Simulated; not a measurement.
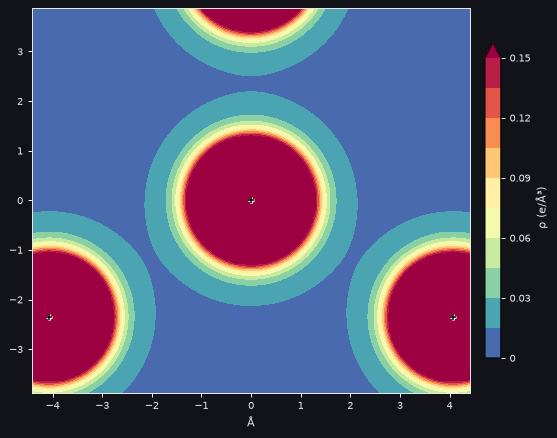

The valence electron density on a plane through atoms (crosses mark nuclei in the plane).

These are results of DFT, RPBE, plane waves (420 eV) with PAW, scalar-relativistic, not measurements.

Candidates:
A. Lu, a = 5.30 Å, b = 5.30 Å, c = 3.31 Å, α = 90.00°, β = 90.00°, γ = 120.00°. Space group P6/mmm; set up as Lu, omega (AlB2-type); a generated structure, not necessarily the stable one; changed on purpose from its base cell (volume × 0.88); computed pressure about 6 GPa in this cell; computed without spin polarisation.
B. Rb, a = 8.14 Å, b = 8.14 Å, c = 4.87 Å, α = 90.00°, β = 90.00°, γ = 120.00°. Space group P6/mmm; set up as Rb, omega (AlB2-type); a generated structure, not necessarily the stable one; changed on purpose from its base cell (volume × 0.92); computed without spin polarisation.
C. Ti, a = 5.82 Å, b = 5.82 Å, c = 5.82 Å, α = 90.00°, β = 90.00°, γ = 90.00°. Space group Fd-3m; set up as Ti, diamond; a generated structure, not necessarily the stable one; a base cell at its own volume; computed without spin polarisation.

> Which candidate gave the map?

Candidate B: Rb on the (001) plane of the conventional cell, which holds Rb. Rb–Rb (4.70 Å): ρ is about 0.01 e/Å³ halfway.

Cost: 3 timed runs behind this (RPBE equation of state; inputs of 2 to 3 atoms) took 1.5 to 10 s of wall time each, on 2 threads of Arm Neoverse V2. The hosts were shared, and the program was a development build.
